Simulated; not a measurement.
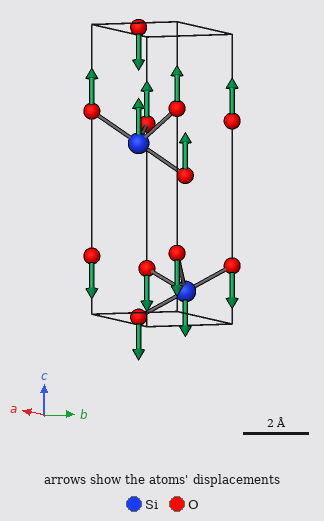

One vibrational mode of a crystal of SiO2 (a generated structure) at the zone centre. The green arrows give the relative displacements of the atoms. A ball-and-stick model of the cell of the calculation, seen from a free direction.

Level of theory: DFT PBE+D3(BJ), scalar-relativistic, plane waves, PAW. Set-up: plane-wave cutoff 420 eV; k-point mesh 12 × 12 × 4; occupations fixed; no spin polarisation.

Frequencies are those without the non-analytic (LO–TO) term.

Question: What mode is this, and where does it lie in the spectrum?

Answer: This is the B₁ mode at 83 cm⁻¹, optical level 2 of 9, counted from below (close levels taken together), silent by symmetry (neither infrared- nor Raman-active). All motion is along c; whole layers move rigidly against one another; the kinetic energy is shared as O 53 %, Si 47 %.

The PBE+D3(BJ) phonon run behind this took 9.4 min on one thread of Intel Xeon Platinum 8488C (Sapphire Rapids), with a peak memory of 1.2 GiB. The host was shared with other jobs. The program was a development build.
